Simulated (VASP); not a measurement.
**Geometry relaxation, with input and output: Al (part 1 of 3)**

Al (P6₃/mmc, 2 atoms in the cell), computed with Kohn-Sham DFT of a periodic cell, PBE, VASP PAW PBE potentials, recommended, no spin polarisation (VASP 6.6.1).

The structure was made by a generator; it need not be a known phase.

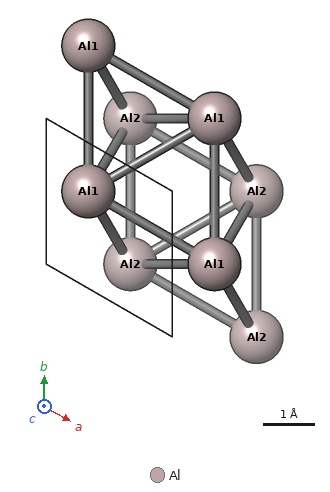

**Figure 1.** The input geometry (ball-and-stick view of the cell of the calculation, repeated 2 × 2 × 1, along the c axis; atoms are numbered from 1 in the order of the input). An atom can appear more than once, as a periodic image. Near neighbours in the periodic cell (some may lie outside the picture): Al has 12 Al at 2.86 Å.

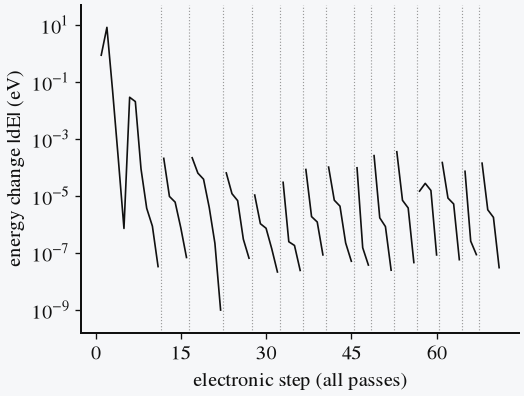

**Figure 2.** Convergence of the self-consistent field: energy change |dE| against the electronic step. Each stretch between dotted lines is the SCF of one geometry step of a relaxation. The 15 ionic steps take 3 to 11 electronic steps each. The density is held fixed in the first few steps, and dE rises again when its update begins.

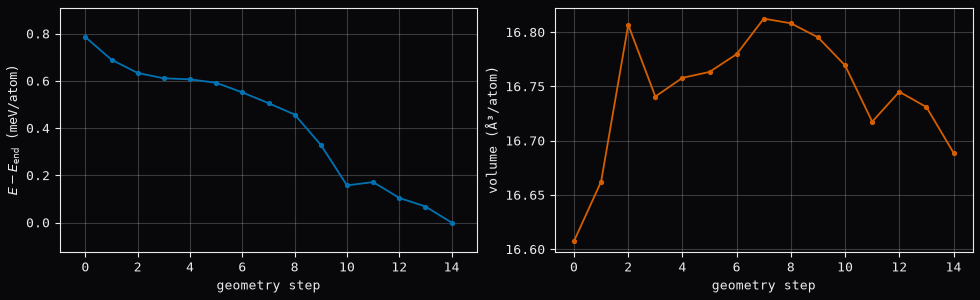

**Figure 3.** Progress of the relaxation, step by step (steps are counted from 0).

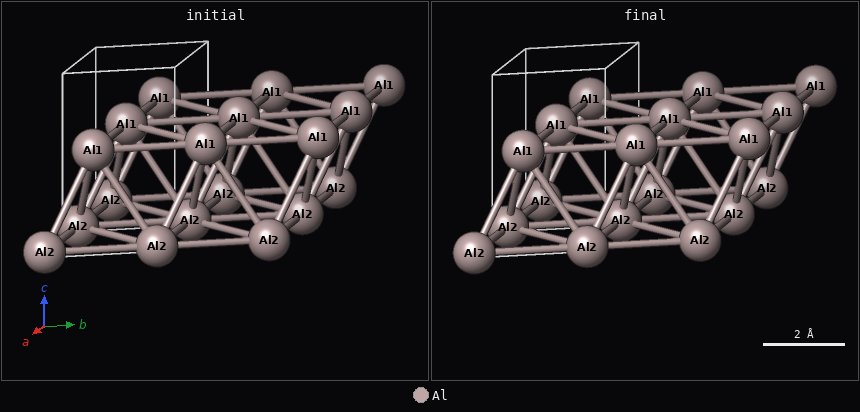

**Figure 4.** Before (left) and after (right) the relaxation, at one scale (ball-and-stick view of the cell of the calculation, repeated 3 × 3 × 1, seen slightly off an axis). The atoms keep their places relative to the cell (all moves are under 0.005 Å). The volume changes by +0.5 %, with a = b 2.864 → 2.880 Å (+0.6 %), c 4.677 → 4.647 Å (−0.6 %). Among the contacts that change: Al1–Al1 2.864 → 2.880 Å, Al1–Al2 2.864 → 2.857 Å. The space group stays P6_3/mmc (No. 194). Over 14 geometry steps the energy falls by 0.8 meV per atom. All forces vanish by symmetry, so only the cell relaxes. (Atoms are counted from 1 in the order of the input.)

These pictures come from the run below.

INCAR
```
PREC = Accurate ; ENCUT = 600
EDIFF = 1E-7 ; ISMEAR = 0
SIGMA = 0.05 ; LREAL = F
LASPH = T ; NELM = 100
ALGO = Normal ; ISIF = 3
LWAVE = F ; LCHARG = F
GGA = PE ; IBRION = 2
NSW = 80 ; EDIFFG = -0.03
```

KPOINTS
```
Automatic mesh
0
Gamma
  8 8 4
```

POSCAR
```
Al
1.0
    2.8635818422      0.0000000000      0.0000000000
   -1.4317909211      2.4799346212      0.0000000000
    0.0000000000      0.0000000000      4.6771836756
Al
2
Direct
    0.3333333333      0.6666666667      0.7500000000
    0.6666666667      0.3333333333      0.2500000000
```

Command:
```bash
cat potpaw_PBE.64/Al/POTCAR > POTCAR
mpirun -np 1 vasp_std > vasp.out
```

OSZICAR
```
N       E                     dE             d eps       ncg     rms          rms(c)
DAV:   1     0.864460512396E+00    0.86446E+00   -0.25686E+03   420   0.763E+02
DAV:   2    -0.733771549932E+01   -0.82022E+01   -0.78325E+01   637   0.520E+01
DAV:   3    -0.738643925085E+01   -0.48724E-01   -0.48723E-01   574   0.566E+00
DAV:   4    -0.738664305719E+01   -0.20381E-03   -0.20381E-03   679   0.366E-01
DAV:   5    -0.738664377870E+01   -0.72151E-06   -0.72269E-06   546   0.123E-02    0.179E+00
DAV:   6    -0.735773833179E+01    0.28905E-01   -0.37446E-03   560   0.464E-01    0.104E+00
DAV:   7    -0.733731542428E+01    0.20423E-01   -0.10590E-02   497   0.728E-01    0.175E-01
DAV:   8    -0.733722712524E+01    0.88299E-04   -0.82795E-05   665   0.739E-02    0.176E-02
DAV:   9    -0.733722345174E+01    0.36735E-05   -0.18560E-06   567   0.971E-03    0.169E-03
DAV:  10    -0.733722258271E+01    0.86903E-06   -0.37429E-08   525   0.136E-03    0.921E-04
DAV:  11    -0.733722254963E+01    0.33083E-07   -0.89810E-10   315   0.271E-04
   1 F= -.73372225E+01 E0= -.73359922E+01  d E =-.733722E+01
       N       E                     dE             d eps       ncg     rms          rms(c)
DAV:   1    -0.733743018395E+01   -0.20760E-03   -0.16801E-03   574   0.252E-01    0.302E-02
DAV:   2    -0.733742061397E+01    0.95700E-05   -0.13361E-05   518   0.288E-02    0.132E-02
DAV:   3    -0.733741456344E+01    0.60505E-05   -0.36330E-06   560   0.104E-02    0.416E-03
DAV:   4    -0.733741380736E+01    0.75607E-06   -0.46131E-07   539   0.393E-03    0.204E-03
DAV:   5    -0.733741373834E+01    0.69028E-07   -0.10833E-08   259   0.776E-04
   2 F= -.73374137E+01 E0= -.73360640E+01  d E =-.191189E-03
       N       E                     dE             d eps       ncg     rms          rms(c)
DAV:   1    -0.733763185577E+01   -0.21805E-03   -0.11546E-02   574   0.658E-01    0.787E-02
DAV:   2    -0.733756882163E+01    0.63034E-04   -0.92728E-05   490   0.756E-02    0.344E-02
DAV:   3    -0.733753028887E+01    0.38533E-04   -0.25172E-05   511   0.273E-02    0.109E-02
DAV:   4    -0.733752635644E+01    0.39324E-05   -0.32275E-06   553   0.104E-02    0.549E-03
DAV:   5    -0.733752613998E+01    0.21646E-06   -0.72300E-08   294   0.201E-03    0.821E-05
DAV:   6    -0.733752613900E+01    0.98811E-09   -0.32112E-09   238   0.552E-04
   3 F= -.73375261E+01 E0= -.73362904E+01  d E =-.303589E-03
       N       E                     dE             d eps       ncg     rms          rms(c)
DAV:   1    -0.733759011328E+01   -0.63973E-04   -0.24188E-03   581   0.302E-01    0.360E-02
DAV:   2    -0.733757814917E+01    0.11964E-04   -0.19318E-05   497   0.346E-02    0.157E-02
DAV:   3    -0.733757133614E+01    0.68130E-05   -0.51993E-06   532   0.124E-02    0.497E-03
DAV:   4    -0.733757103305E+01    0.30309E-06   -0.67576E-07   518   0.474E-03    0.251E-03
DAV:   5    -0.733757109826E+01   -0.65209E-07   -0.15363E-08   238   0.935E-04
   4 F= -.73375711E+01 E0= -.73362347E+01  d E =-.348549E-03
       N       E                     dE             d eps       ncg     rms          rms(c)
DAV:   1    -0.733758175763E+01   -0.10725E-04   -0.16426E-04   574   0.786E-02    0.944E-03
DAV:   2    -0.733758070071E+01    0.10569E-05   -0.13159E-06   497   0.902E-03    0.411E-03
DAV:   3    -0.733757996831E+01    0.73240E-06   -0.35517E-07   490   0.325E-03    0.128E-03
DAV:   4    -0.733757982908E+01    0.13923E-06   -0.43306E-08   231   0.124E-03    0.555E-04
DAV:   5    -0.733757980770E+01    0.21384E-07   -0.30946E-09   231   0.510E-04
   5 F= -.73375798E+01 E0= -.73362674E+01  d E =-.357258E-03
       N       E                     dE             d eps       ncg     rms          rms(c)
DAV:   1    -0.733760978518E+01   -0.29956E-04   -0.31390E-05   574   0.335E-02    0.364E-03
DAV:   2    -0.733760953907E+01    0.24612E-06   -0.27946E-07   469   0.420E-03    0.180E-03
DAV:   3    -0.733760935669E+01    0.18238E-06   -0.11966E-07   266   0.179E-03    0.380E-04
DAV:   4    -0.733760933242E+01    0.24270E-07   -0.10264E-08   231   0.734E-04
   6 F= -.73376093E+01 E0= -.73363128E+01  d E =-.295247E-04
       N       E                     dE             d eps       ncg     rms          rms(c)
DAV:   1    -0.733769384975E+01   -0.84493E-04   -0.28288E-04   567   0.100E-01    0.110E-02
DAV:   2    -0.733769197195E+01    0.18778E-05   -0.25176E-06   469   0.126E-02    0.541E-03
DAV:   3    -0.733769075632E+01    0.12156E-05   -0.11090E-06   539   0.537E-03    0.132E-03
DAV:   4    -0.733769067122E+01    0.85097E-07   -0.50563E-08   238   0.151E-03
   7 F= -.73376907E+01 E0= -.73364433E+01  d E =-.110864E-03
       N       E                     dE             d eps       ncg     rms          rms(c)
DAV:   1    -0.733779336722E+01   -0.10261E-03   -0.11283E-03   567   0.201E-01    0.219E-02
DAV:   2    -0.733778630660E+01    0.70606E-05   -0.10039E-05   469   0.252E-02    0.107E-02
DAV:   3    -0.733778193519E+01    0.43714E-05   -0.43630E-06   539   0.107E-02    0.263E-03
DAV:   4    -0.733778171129E+01    0.22390E-06   -0.20652E-07   329   0.301E-03    0.127E-03
DAV:   5    -0.733778166031E+01    0.50981E-07   -0.11939E-08   217   0.914E-04
   8 F= -.73377817E+01 E0= -.73366078E+01  d E =-.201853E-03
       N       E                     dE             d eps       ncg     rms          rms(c)
DAV:   1    -0.733787867964E+01   -0.96968E-04   -0.34597E-05   574   0.352E-02    0.342E-03
DAV:   2    -0.733787852775E+01    0.15190E-06   -0.25568E-07   413   0.397E-03    0.189E-03
DAV:   3    -0.733787849031E+01    0.37435E-07   -0.17268E-07   301   0.211E-03
   9 F= -.73378785E+01 E0= -.73367132E+01  d E =-.968300E-04
       N       E                     dE             d eps       ncg     rms          rms(c)
DAV:   1    -0.733813742658E+01   -0.25890E-03   -0.31176E-04   574   0.106E-01    0.102E-02
DAV:   2    -0.733813572712E+01    0.16995E-05   -0.22941E-06   434   0.119E-02    0.561E-03
DAV:   3    -0.733813488811E+01    0.83901E-06   -0.15555E-06   525   0.626E-03    0.876E-04
DAV:   4    -0.733813491285E+01   -0.24737E-07   -0.28462E-08   224   0.137E-03
  10 F= -.73381349E+01 E0= -.73369851E+01  d E =-.353253E-03
       N       E                     dE             d eps       ncg     rms          rms(c)
DAV:   1    -0.733848901205E+01   -0.35412E-03   -0.12437E-03   574   0.212E-01    0.203E-02
DAV:   2    -0.733848201556E+01    0.69965E-05   -0.91130E-06   434   0.237E-02    0.112E-02
DAV:   3    -0.733847824175E+01    0.37738E-05   -0.60837E-06   525   0.124E-02    0.171E-03
DAV:   4    -0.733847828755E+01   -0.45799E-07   -0.11741E-07   336   0.273E-03
  11 F= -.73384783E+01 E0= -.73373339E+01  d E =-.696627E-03
       N       E                     dE             d eps       ncg     rms          rms(c)
DAV:   1    -0.733849294162E+01   -0.14700E-04   -0.49428E-03   574   0.423E-01    0.404E-02
DAV:   2    -0.733846540745E+01    0.27534E-04   -0.35643E-05   434   0.471E-02    0.222E-02
DAV:   3    -0.733844991381E+01    0.15494E-04   -0.23204E-05   525   0.243E-02    0.339E-03
DAV:   4    -0.733844999863E+01   -0.84824E-07   -0.46747E-07   462   0.537E-03
  12 F= -.73384500E+01 E0= -.73372816E+01  d E =-.668338E-03
       N       E                     dE             d eps       ncg     rms          rms(c)
DAV:   1    -0.733859828638E+01   -0.14837E-03   -0.13892E-03   574   0.224E-01    0.214E-02
DAV:   2    -0.733858990273E+01    0.83837E-05   -0.10061E-05   434   0.250E-02    0.118E-02
DAV:   3    -0.733858468450E+01    0.52182E-05   -0.65523E-06   525   0.129E-02    0.179E-03
DAV:   4    -0.733858462673E+01    0.57761E-07   -0.12836E-07   350   0.285E-03
  13 F= -.73385846E+01 E0= -.73374333E+01  d E =-.802966E-03
       N       E                     dE             d eps       ncg     rms          rms(c)
DAV:   1    -0.733865757500E+01   -0.72890E-04   -0.86617E-05   553   0.580E-02    0.715E-03
DAV:   2    -0.733865731656E+01    0.25843E-06   -0.63530E-07   490   0.627E-03    0.294E-03
DAV:   3    -0.733865722969E+01    0.86871E-07   -0.12096E-07   308   0.204E-03
  14 F= -.73386572E+01 E0= -.73375082E+01  d E =-.726030E-04
       N       E                     dE             d eps       ncg     rms          rms(c)
DAV:   1    -0.733879817581E+01   -0.14086E-03   -0.76794E-04   553   0.174E-01    0.210E-02
DAV:   2    -0.733879491798E+01    0.32578E-05   -0.57757E-06   490   0.187E-02    0.862E-03
DAV:   3    -0.733879315054E+01    0.17674E-05   -0.10681E-06   553   0.601E-03    0.321E-03
DAV:   4    -0.733879312022E+01    0.30316E-07   -0.22955E-07   392   0.280E-03
  15 F= -.73387931E+01 E0= -.73376490E+01  d E =-.208493E-03
```

Parts of OUTCAR
```
PREC = Accurate
   ENCUT = 600
   EDIFF = 1E-7
   ISMEAR = 0
   LREAL = F
   LASPH = T
   NELM = 100
   ISIF = 3
   GGA = PE
   IBRION = 2
   NSW = 80
   EDIFFG = -0.03

 ion  position               nearest neighbor table
   1  0.333  0.667  0.750-   2 2.86   2 2.86   2 2.86   2 2.86   2 2.86   2 2.86
   2  0.667  0.333  0.250-   1 2.86   1 2.86   1 2.86   1 2.86   1 2.86   1 2.86

  LATTYP: Found a hexagonal cell.
 ALAT       =     2.8635818422
 C/A-ratio  =     1.6333333333

  Lattice vectors:

 A1 = (   2.8635818422,   0.0000000000,   0.0000000000)
 A2 = (  -1.4317909211,   2.4799346212,   0.0000000000)
 A3 = (   0.0000000000,   0.0000000000,   4.6771836756)

Analysis of symmetry for initial positions (statically):
=====================================================================
 Subroutine PRICEL returns:
 Original cell was already a primitive cell.

 Routine SETGRP: Setting up the symmetry group for a
 hexagonal supercell.

 Subroutine GETGRP returns: Found 24 space group operations
 (whereof 12 operations were pure point group operations)
 out of a pool of 24 trial point group operations.

The static configuration has the point symmetry D_3d.
 The point group associated with its full space group is D_6h.

Analysis of symmetry for dynamics (positions and initial velocities):
=====================================================================
 Subroutine PRICEL returns:
 Original cell was already a primitive cell.

 Routine SETGRP: Setting up the symmetry group for a
 hexagonal supercell.

 Subroutine GETGRP returns: Found 24 space group operations
 (whereof 12 operations were pure point group operations)
 out of a pool of 24 trial point group operations.

The dynamic configuration has the point symmetry D_3d.
 The point group associated with its full space group is D_6h.

 Subroutine INISYM returns: Found 24 space group operations
 (whereof 12 operations are pure point group operations),
 and found     1 'primitive' translations

----------------------------------------------------------------------------------------

                                     Primitive cell

  volume of cell :      33.2150

  direct lattice vectors                    reciprocal lattice vectors
     2.863581842  0.000000000  0.000000000     0.349212998  0.201618218  0.000000000
    -1.431790921  2.479934621  0.000000000     0.000000000  0.403236437  0.000000000
     0.000000000  0.000000000  4.677183676     0.000000000  0.000000000  0.213803876

  length of vectors
     2.863581842  2.863581842  4.677183676     0.403236437  0.403236437  0.213803876

  position of ions in fractional coordinates (direct lattice)
     0.333333333  0.666666667  0.750000000
     0.666666667  0.333333333  0.250000000

  ion indices of the primitive-cell ions
   primitive index   ion index
                 1           1
                 2           2

----------------------------------------------------------------------------------------

 KPOINTS: Automatic mesh

Automatic generation of k-mesh.
 Grid dimensions read from file:
 generate k-points for:    8    8    4

 Generating k-lattice:

  Cartesian coordinates                     Fractional coordinates (reciprocal lattice)
     0.043651625  0.025202277  0.000000000     0.125000000 -0.000000000  0.000000000
     0.000000000  0.050404555  0.000000000     0.000000000  0.125000000  0.000000000
     0.000000000  0.000000000  0.053450969     0.000000000  0.000000000  0.250000000

  Length of vectors
     0.050404555  0.050404555  0.053450969

  Shift w.r.t. Gamma in fractional coordinates (k-lattice)
     0.000000000  0.000000000  0.000000000

 Subroutine IBZKPT returns following result:
 ===========================================

 Found     30 irreducible k-points:

 Following reciprocal coordinates:
            Coordinates               Weight
  0.000000  0.000000  0.000000      1.000000
  0.125000  0.000000  0.000000      6.000000
  0.250000  0.000000  0.000000      6.000000
  0.375000  0.000000  0.000000      6.000000
  0.500000  0.000000  0.000000      3.000000
  0.125000  0.125000  0.000000      6.000000
  0.250000  0.125000  0.000000     12.000000
  0.375000  0.125000  0.000000     12.000000
  0.250000  0.250000  0.000000      6.000000
  0.375000  0.250000  0.000000      6.000000
  0.000000  0.000000  0.250000      2.000000
  0.125000  0.000000  0.250000     12.000000
  0.250000  0.000000  0.250000     12.000000
  0.375000  0.000000  0.250000     12.000000
  0.500000  0.000000  0.250000      6.000000
  0.125000  0.125000  0.250000     12.000000
  0.250000  0.125000  0.250000     24.000000
  0.375000  0.125000  0.250000     24.000000
  0.250000  0.250000  0.250000     12.000000
  0.375000  0.250000  0.250000     12.000000
  0.000000  0.000000  0.500000      1.000000
  0.125000  0.000000  0.500000      6.000000
  0.250000  0.000000  0.500000      6.000000
  0.375000  0.000000  0.500000      6.000000
 [... further k-points ...]
   k-points           NKPTS =     30   k-points in BZ     NKDIM =     30   number of bands    NBANDS=      7
   number of dos      NEDOS =    301   number of ions     NIONS =      2
   total plane-waves  NPLWV =  23040
   dimension x,y,z NGX =    24 NGY =   24 NGZ =   40
   dimension x,y,z NGXF=    48 NGYF=   48 NGZF=   80
   ions per type =               2
   NGX,Y,Z   is equivalent  to a cutoff of  13.93, 13.93, 14.22 a.u.
   NGXF,Y,Z  is equivalent  to a cutoff of  27.87, 27.87, 28.44 a.u.
 SYSTEM =  unknown system
   PREC   = accura    normal or accurate (medium, high low for compatibility)
   ISTART =      0    job   : 0-new  1-cont  2-samecut
   ICHARG =      2    charge: 1-file 2-atom 10-const
   ISPIN  =      1    spin polarized calculation?
   LNONCOLLINEAR =      F non collinear calculations
   LSORBIT =      F    spin-orbit coupling
   LASPH  =      T    aspherical Exc in radial PAW
   ENCUT  =  600.0 eV  44.10 Ry    6.64 a.u.   5.72  5.72  9.34*2*pi/ulx,y,z
   NELM   =    100;   NELMIN=  2; NELMDL= -5     # of ELM steps
   EDIFF  = 0.1E-06   stopping-criterion for ELM
   LREAL  =      F    real-space projection
   EDIFFG = -.3E-01   stopping-criterion for IOM
   NSW    =     80    number of steps for IOM
   IBRION =      2    ionic relax: 0-MD 1-quasi-New 2-CG
   NFREE  =      1    steps in history (QN), initial steepest desc. (CG)
   ISIF   =      3    stress and relaxation
   ISYM   =      2    0-nonsym 1-usesym 2-fastsym
   POTIM  = 0.5000    time-step for ionic-motion
   TEBEG  =    0.0;   TEEND  =   0.0 temperature during run
   PSTRESS=    0.0 pullay stress
   NELECT =       6.0000    total number of electrons
   NUPDOWN=      -1.0000    fix difference up-down
   EMIN   =  10.00;   EMAX   =-10.00  energy-range for DOS
   EFERMI =   0.00;   METHOD = LEGACY
   ISMEAR =     0;   SIGMA  =   0.05  broadening in eV -4-tet -1-fermi 0-gaus
   EFERMI_NEDOS =   21; number of points for ismear=-14 and -15
   IALGO  =     38    algorithm
   IMIX   =      4    mixing-type and parameters
     AMIX     =   0.40;   BMIX     =  1.00
     AMIX_MAG =   1.60;   BMIX_MAG =  1.00
  volume/ion in A,a.u.               =      16.61       112.07
  Fermi-wavevector in a.u.,A,eV,Ry     =   0.925438  1.748824 11.652503  0.856435
  Thomas-Fermi vector in A             =   2.051292
   LORBIT       =      0    0 simple, 1 ext, 2 COOP (PROOUT), +10 PAW based schemes
   GGA     = PE    functional components
   LHFCALC =     F    Hartree Fock is set to
   AEXX    =    0.0000 exact exchange contribution
   IVDW    =     0    specifies the selected vdW correction
   LEPSILON=     F    determine dielectric tensor
   LRPA    =     F    only Hartree local field effects (RPA)
 conjugate gradient relaxation of ions
 non-spin polarized calculation
 Gauss-broadening in eV      SIGMA  =   0.05
  energy-cutoff  :      600.00
  volume of cell :       33.21
 maximum number of plane-waves:      1132
 NGX is ok and might be reduce to    24
   NGX = 11   NGY = 11   NGZ = 19

--------------------------------------- Ionic step        1  -------------------------------------------

 number of electron       6.0000000 magnetization

 Free energy of the ion-electron system (eV)
  ---------------------------------------------------
  ext. energy  EPLUGINS =         0.00000000
  ---------------------------------------------------
  free energy    TOTEN  =        -7.33722255 eV
```

Run time: the PBE cell relaxation behind this (2 atoms in its input) took 29 s (wall time) on one MPI rank of Intel Xeon Platinum 8488C (Sapphire Rapids). The host was shared with other jobs.
